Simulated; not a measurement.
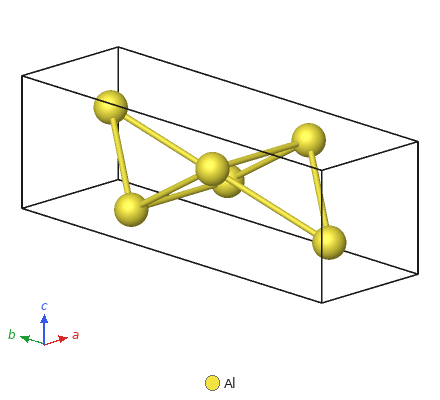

The structure; the drawing may span several cells.

Structure (in its standard cell), the geometry relaxed with DFT, PBE, plane waves (420 eV) with PAW, scalar-relativistic; the starting structure was generated, so it need not be a known form of this composition:

```xyz
4
Lattice="2.8029 0.0000 0.0000 0.0000 8.7589 0.0000 -0.0305 0.0000 2.8821" Properties=species:S:1:pos:R:3 pbc="T T T"
Al   -0.0229    3.1930    2.1616
Al    1.3938    1.1864    0.7205
Al    1.3786    7.5725    2.1616
Al   -0.0076    5.5659    0.7205
```

**What does the kinematic electron diffraction pattern along [10-1] look like at 200 kV (B = 1 Å²)?**

The spots form a centred rectangular net whose two shortest vectors correspond to d = 4.38 Å and 1.95 Å, 77.1° apart. They are 0 2 0 and 1 1 1. The pattern has symmetry 2mm. The lattice centring (C) removes all reflections that break h + k = 2n; reflections such as 2 -2 2, 2 2 2 are allowed by the space group alone, but for these atoms absent or too weak to see.

Strongest reflections with d > 0.80 Å, one of each family (|F|² from tabulated Gaussian fits of the electron scattering factors, times a small damping for the curvature of the Ewald sphere):

| hkl | d (Å) | I (strongest = 100) |
| --- | --- | --- |
| 0 4 0 | 2.190 | 100 |
| 1 1 1 | 1.949 | 44 |
| 1 5 1 | 1.317 | 19 |
| 1 3 1 | 1.649 | 14 |
| 0 8 0 | 1.095 | 9 |
| 2 0 2 | 0.999 | 9 |

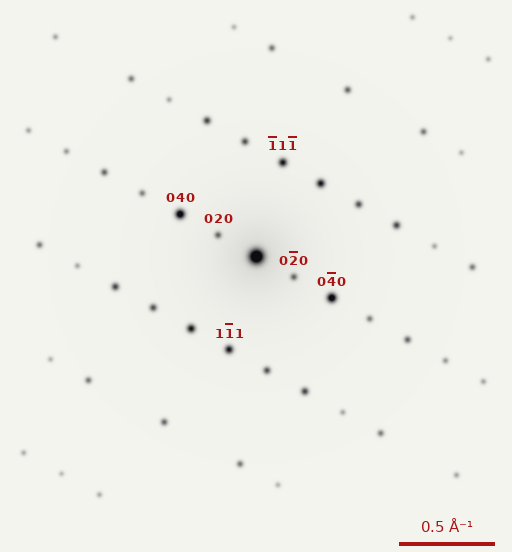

Calculated pattern, seen from the source side with [10-1] pointing towards the source.

Time and hardware: the PBE relaxation behind this (2 atoms in its input) needed 2.3 min of wall time on one thread of Intel Xeon Platinum 8259CL (Skylake/Cascade Lake). Command: `dft run input.yaml --threads 1 --pin off --max-ram 3584MiB --backend cpu --events-out ev --progress --plain --runs-dir out`. The host was shared with other jobs. The program was a development build.
